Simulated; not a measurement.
**Geometry relaxation of GaCuSe2 (part 2 of 2)**

The same run, continued: GaCuSe2 (R-3m, 4 atoms in the cell); DFT, r2SCAN+rVV10, plane waves, PAW, no spin polarisation; cutoff 500 eV, 8×8×8 k-mesh, Fermi–Dirac smearing of 0.03 eV. The structure was built on a prototype by a generator; it need not be a known phase. The geometry comes from this level: PBEsol.

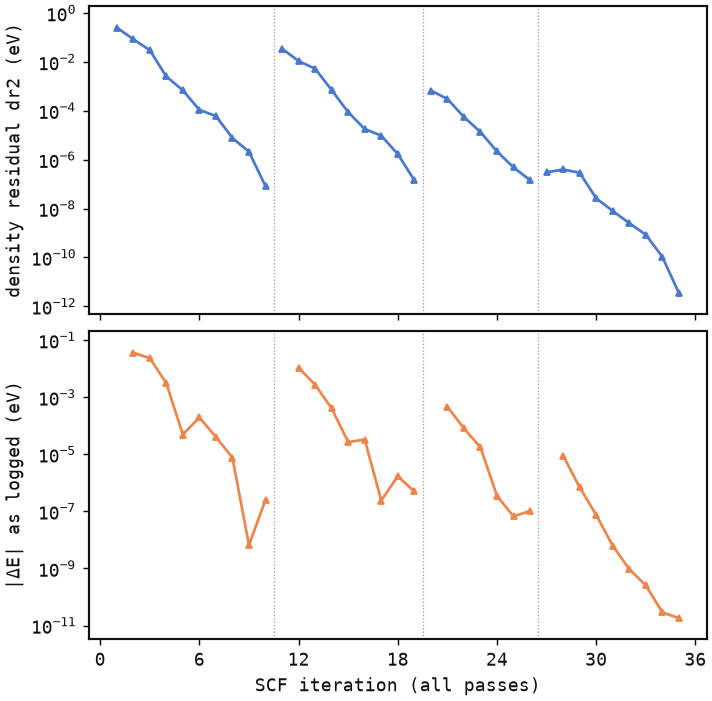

Fig. 1: Convergence of the self-consistent field: density residual dr2 and size of the energy change against the SCF iteration. The dotted lines part the SCF passes of the relaxation: geometry steps, rejected trials and re-solves on a re-selected basis. The passes take 10, 9, 7 and 9 iterations.

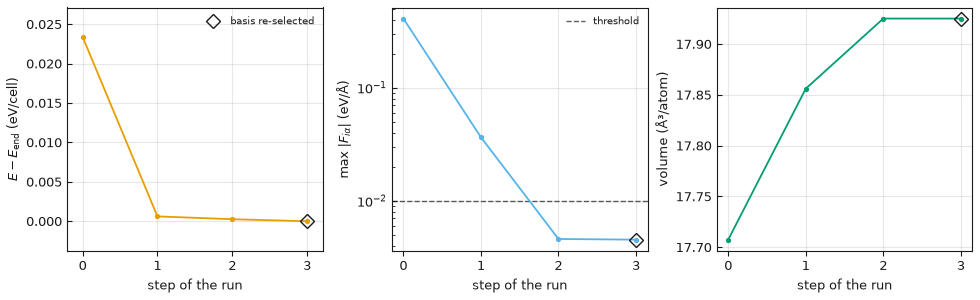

Fig. 2: Progress of the relaxation, step by step (the first geometry is step 0 here and step 1 in the log).

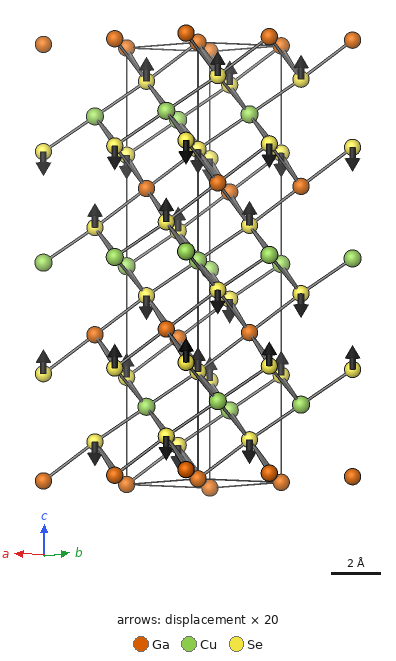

Fig. 3: The starting structure with the displacements (without the part carried along by the change of the cell) as black arrows, magnified 20 times (ball-and-stick view of the cell 3 times as large as that of the calculation, set on its symmetry axes, repeated 2 × 2 × 1, seen at an oblique angle). Over 2 geometry steps the energy falls by 23.1 meV per cell of the calculation. The largest force component goes from 0.41 to 0.0046 eV/Å. The pressure goes from 1.10 to −0.02 GPa. The largest moves relative to the cell, 0.051 Å, are those of Se3 and Se4. Cu and Ga stay in place. The volume changes by +1.2 %, with a = b 3.692 → 3.701 Å (+0.2 %), c 17.999 → 18.137 Å (+0.8 %). Among the contacts that change: Cu2–Se3 2.561 → 2.600 Å, Ga1–Se3 2.653 → 2.635 Å. The space group stays R-3m (No. 166). A last SCF at the same geometry on a re-selected plane-wave basis shifts the energy by −0.3 meV per cell of the calculation. (Atoms are counted from 1 in the order of the input.)

```
basis re-selected at this cell: Δ(F+E_penalty+E_count) = -2.567e-4 eV, ΔP = +0.004 GPa vs the last step (what re-selecting the basis moved, of the pressure what is left beyond the Pulay correction that the steps carried, after the strain that the cell walked since its last selection, with what the two solves' SCF thresholds leave and, on support functions, any second-order correction that the steps lacked; it is no measure of the basis error at this ecutwfc). This SCF's stress stands 2.30e-2 GPa from its target on what of the cell is left free (relax.cell.stress_tol is 5.00e-2 GPa) and its largest allowed force component is 4.55e-3 eV/Å (relax.f_tol is 1.00e-2 eV/Å): within both
SCF converged after 9 iterations
Free energy (F): -21374.276156 eV
Harris-Foulkes:  -21374.276156 eV  (|F-HF|=0.00e0)
Internal energy: -21374.269256 eV  (E = F + TS)
E sigma→0 (E₀):  -21374.272706 eV
Entropy (-TS):   -0.006900 eV (-1.725 meV/atom)
Fermi energy:    11.302460 eV
--- Per-component energies (eV) ---
  E_band       = -1188.589374
  E_kinetic    = 653.332718
  E_local      = -10944.316454  (includes V_loc(G=0)·N_el)
  E_nonlocal   = -355.801345
  E_hartree    = 5175.321579
  E_xc         = -336.702326
  E_vxc        = -391.215301  (∫ρ·V_xc dr)
  E_paw        = -7543.158277  (= ΣΔE_a)
  E_vpaw       = -522.823116  (= ΣTr[D̂ρ^β])
  E_aug_tail   = -0.000306  (compensation charges beyond the density's cutoff)
  E_vtau       = 21.591294  (kinetic-family band-sum trace: ∫τ·v_τ [+ j·A + Jᵃ·Aᵃ] dr)
  E_ewald      = -8018.461126
  E_core_change = -4.483718  (= ΣΔE_core)
  E_smearing   = -0.006900  (= −TS)
  E_closure    = 0.000000  (closes the sum)
  Σ components = -21374.276156   (vs F -21374.276156, Δ=0.00e0)
--- Forces (eV/Å), atoms counted from 1 ---
  atom   1  Ga     0.00000000     0.00000000    -0.00000000
  atom   2  Cu     0.00000000     0.00000000    -0.00000000
  atom   3  Se    -0.00000000     0.00000000    -0.00454965
  atom   4  Se     0.00000000    -0.00000000     0.00454965
  max |Σ_I F_I| component: 1.68e-29 eV/Å
--- Stress (GPa, compression-positive) ---
       -0.022960       0.000000      -0.000000
        0.000000      -0.022960       0.000000
       -0.000000       0.000000      -0.001274
  P = ⅓ Tr σ = -0.0157 GPa (-0.157 kbar)
--- Relaxed structure (3 steps of the walk, 3 accepted, 1 SCFs on fresh bases) ---
  F+E_penalty+E_count = -21374.27615554 eV   max|allowed force component| = 4.550e-3 eV/Å   (the final SCF, on the basis selected at the relaxed cell)
  cell:  # Å, volume = 71.7005 Å³
    - [1.8503036577752783, 1.0682733148991064, 6.045685235864598]
    - [-1.8503036577752783, 1.0682733148991064, 6.045685235864598]
    - [1.9198410087433518e-33, -2.136546629798212, 6.045685235864598]
  atoms:
    - { symbol: Ga, position: [-1.2047610891278253e-20, -1.2047610891276255e-20, -1.2047610891276926e-20] }
    - { symbol: Cu, position: [0.4999999999999999, 0.4999999999999999, 0.49999999999999994] }
    - { symbol: Se, position: [0.7516533698766344, 0.7516533698766344, 0.7516533698766346] }
    - { symbol: Se, position: [0.24834663012336547, 0.24834663012336547, 0.24834663012336547] }
```

Trajectory as extended XYZ (Å, eV, eV/Å), 4 frames, from step=1 to step=4
```
4
Lattice="1.8461 1.0658 5.9995 -1.8461 1.0658 5.9995 0.0000 -2.1317 5.9995" Properties=species:S:1:pos:R:3:forces:R:3 step=1 energy=-21374.25277 pressure_GPa=1.10
Ga    0.0000    0.0000    0.0000    0.0000   0.0000   0.0000
Cu    0.0000    0.0000    8.9993    0.0000   0.0000   0.0000
Se    0.0000    0.0000   13.5791    0.0000   0.0000  -0.4084
Se    0.0000    0.0000    4.4196    0.0000   0.0000   0.4084
4
Lattice="1.8480 1.0669 6.0375 -1.8480 1.0669 6.0375 0.0000 -2.1339 6.0375" Properties=species:S:1:pos:R:3:forces:R:3 step=2 energy=-21374.27554 pressure_GPa=0.32
Ga    0.0000    0.0000    0.0000    0.0000   0.0000   0.0000
Cu    0.0000    0.0000    9.0562    0.0000   0.0000   0.0000
Se    0.0000    0.0000   13.6186    0.0000   0.0000  -0.0365
Se    0.0000    0.0000    4.4938    0.0000   0.0000   0.0365
4
Lattice="1.8503 1.0683 6.0457 -1.8503 1.0683 6.0457 0.0000 -2.1365 6.0457" Properties=species:S:1:pos:R:3:forces:R:3 step=3 energy=-21374.27590 pressure_GPa=-0.02
Ga    0.0000    0.0000    0.0000    0.0000   0.0000   0.0000
Cu    0.0000    0.0000    9.0685    0.0000   0.0000   0.0000
Se    0.0000    0.0000   13.6328    0.0000   0.0000  -0.0046
Se    0.0000    0.0000    4.5043    0.0000   0.0000   0.0046
4
Lattice="1.8503 1.0683 6.0457 -1.8503 1.0683 6.0457 0.0000 -2.1365 6.0457" Properties=species:S:1:pos:R:3:forces:R:3 step=4 energy=-21374.27616 pressure_GPa=-0.02
Ga    0.0000    0.0000    0.0000    0.0000   0.0000   0.0000
Cu    0.0000    0.0000    9.0685    0.0000   0.0000   0.0000
Se    0.0000    0.0000   13.6328    0.0000   0.0000  -0.0046
Se    0.0000    0.0000    4.5043    0.0000   0.0000   0.0046
```

The run was set up as follows.

Input file
```yaml
crystal:
  lattice:
    - [1.8460949702, 1.065843428, 5.9995417751]
    - [-1.8460949702, 1.065843428, 5.9995417751]
    - [0.0, -2.131686856, 5.9995417751]
  atoms:
    - { symbol: Ga, position: [0.0, 0.0, 0.0] }
    - { symbol: Cu, position: [0.5, 0.5, 0.5] }
    - { symbol: Se, position: [0.7544504518, 0.7544504518, 0.7544504518] }
    - { symbol: Se, position: [0.2455495482, 0.2455495482, 0.2455495482] }
kpoints:
  mp_grid: { grid: [8, 8, 8] }
hamiltonian:
  xc: r2scan
  dispersion: rvv10
scf:
  occupations: { method: fermi_dirac, width: 0.03 }
relax:
  f_tol: 0.01
  cell: {}
  max_steps: 120
```

Run as:
```bash
dft run input.yaml --threads 2 --pin off --max-ram 2211MiB --backend cpu --events-out ev --progress --plain --runs-dir out
```

Key numbers

| quantity | value |
| --- | --- |
| outcome | converged |
| space group (tolerance 0.01 Å) | R-3m (166) |
| electrons treated | 64 |
| free energy | −21374.2762 eV |
| Fermi energy | 11.302 eV |
| pressure | −0.02 GPa |
| final volume | 71.70 Å³ |
| largest force (length of the vector) at the end | 0.005 eV/Å |
| final cell | a = 6.412 Å, b = 6.412 Å, c = 6.412 Å, α = 33.54°, β = 33.54°, γ = 33.54° |
| hardware | 2 threads of Arm Neoverse V1, 24 GiB of memory available, shared host |
| wall time | 66 s (CPU time 2.2 min) |
| peak memory | 0.78 GiB |
